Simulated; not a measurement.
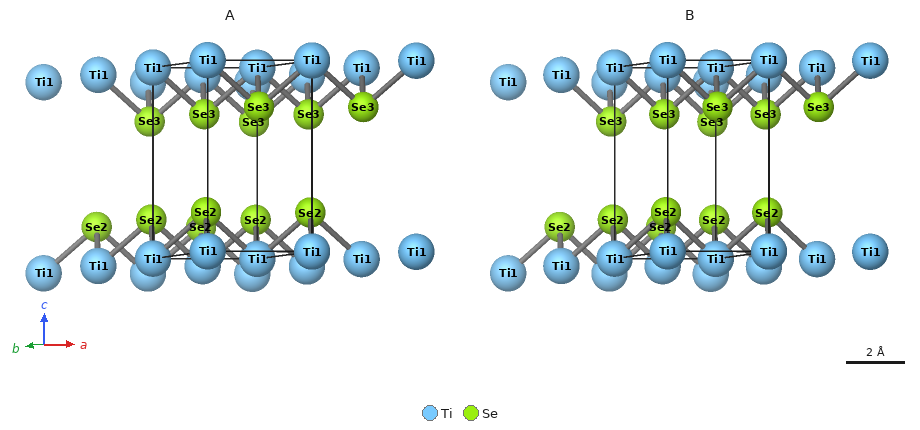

Two geometries of solid TiSe$_{2}$ (built on the CdI2 type): one is the relaxed structure, the other was perturbed away from it. A ball-and-stick model of the cell of the calculation, repeated 2 × 3 × 1 with one cell outlined, seen from a free direction.

Method: DFT PBE, scalar-relativistic, plane waves, PAW. (plane-wave cutoff 420 eV; k-point mesh 12 × 12 × 6; occupations gaussian; smearing width 0.05 eV; no spin polarisation)

Which is the distorted one, and what does the distortion cost?

Structure A is the perturbed one. The cell is strained by +3.0 % along a and none across it (volume +3.0 %), the atoms keeping their fractional coordinates. No relaxation follows. Among the bonded contacts that change: Se–Ti 2.564 → 2.564 to 2.601 Å. The space group (tolerance 0.01 Å) goes from P-3m1 (No. 164) to C2/m (No. 12). It costs 7.9 meV per atom. Pressure: 0.0 GPa before, −2.0 GPa after. The principal stresses (compression positive) are −0.9 GPa roughly along [1 3 1], −1.6 GPa roughly along [1 2 −1], −3.4 GPa along a. The largest forces, 0.22 eV/Å, act on Se2 and Se3; on Se2 it points along [1 2 −3].

Limits of the set-up: without a dispersion correction the spacing of layers or molecules that only dispersion holds together is unreliable.

Wall-clock times with 3 atoms in the input: PBE single point, 8.8 s; PBE cell relaxation, 54 s. They ran on 2 threads of Arm Neoverse V2. Launch command: `dft run input.yaml --threads 2 --pin off --max-ram 2662MiB --backend cpu --events-out ev --progress --plain --runs-dir out`. This isn't a like-for-like benchmark. The hosts were shared with other jobs. The program was a development build.
